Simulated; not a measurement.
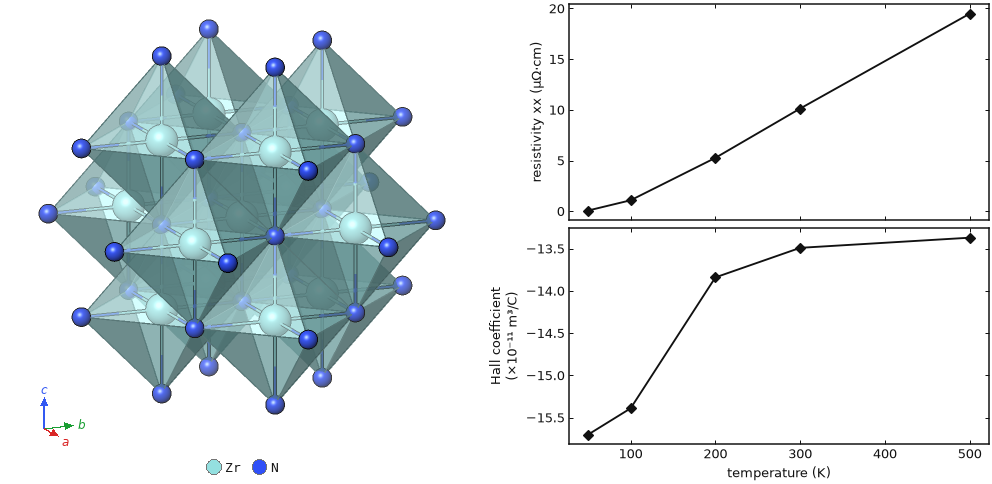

Figure. Resistivity xx and Hall coefficient against temperature for ZrN, space group Fm-3m (No. 225) (cell built by us, not taken from a database). The conventional cell is drawn beside the plot.

The resistivity zz equals the resistivity xx.

The resistivity xx rises from 0.1 μΩ·cm at temperature 50 K to 19.5 μΩ·cm at 500 K. The Hall coefficient rises from −15.70 ×10⁻¹¹ m³/C at temperature 50 K to −13.37 ×10⁻¹¹ m³/C at 500 K. The transport lambda xx is 0.762. The transport lambda zz is 0.762. The plasma energy xx is 8.48 eV.

How it was computed, with an electronic-structure code: plane-wave density functional theory, PAW datasets, Methfessel-Paxton smearing 0.2 eV: resistivity and Hall coefficient from the Boltzmann equation with scattering by harmonic phonons alone, displaced supercell. Level: PBE, no spin polarisation.

- PAW set: soft_2
- wave cutoff: 420 eV
- k mesh: 12×12×12
- supercell: (2, 2, 2)
- fine mesh: 24×24×24

Cell as given: a = 3.249 Å, b = 3.249 Å, c = 3.249 Å, α = 60.00°, β = 60.00°, γ = 60.00°; 2 atoms.

Limits of the calculation: not converged in the fine mesh; small supercell, couplings not converged in it.

The PBE phonon run behind this took 42 s on 8 threads of Arm Neoverse V1, with a peak memory of 1.4 GiB. The command was `dft run input.yaml --threads 8 --pin off --max-ram 15360MiB --backend cpu --events-out ev --progress --plain --runs-dir out`. The host was shared, so the time is rough. The program was a development build.
